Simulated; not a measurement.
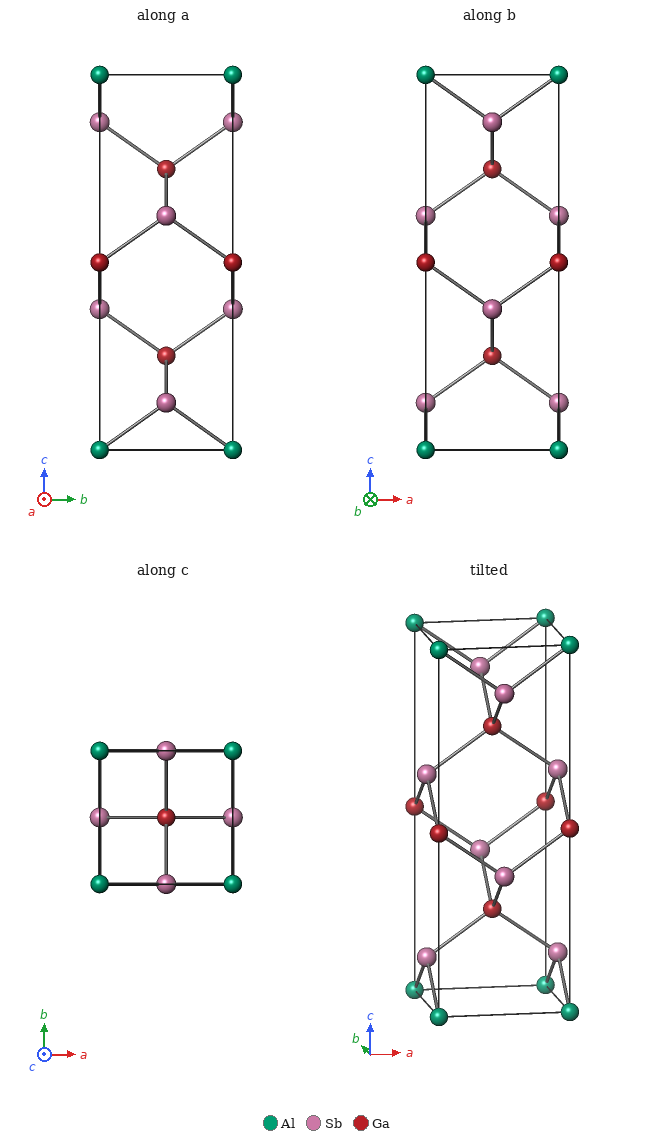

A ball-and-stick rendering, viewed along the a axis, along the b axis, along the c axis and slightly off an axis. Atoms at the boundary of the conventional unit cell (the box) are drawn once for each face, edge or corner they touch.

Lattice parameters: a = 4.351 Å, b = 4.351 Å, c = 12.255 Å, α = 90.00°, β = 90.00°, γ = 90.00°. Put a along x and b in the xy plane.

Q: Express the structure as a POSCAR file, with free fractional coordinates to two decimals.

A:
```
Al Sb Ga
1.0
     4.351    0.000    0.000
     0.000    4.351    0.000
     0.000    0.000   12.255
Al Sb Ga
1 4 3
Direct
  0.00 0.00 0.00
  0.00 0.50 0.13
  0.50 0.00 0.38
  0.00 0.50 0.62
  0.50 0.00 0.87
  0.50 0.50 0.25
  0.00 0.00 0.50
  0.50 0.50 0.75
```

The model was built from a structure type filled with these elements by a generator (whether the compound takes this form wasn't checked). Earlier steps of the study, as a rule a relaxation of our own, may have changed the cell and positions, so they can lie some per cent off the listed ones. It was the input of a calculation with the program.
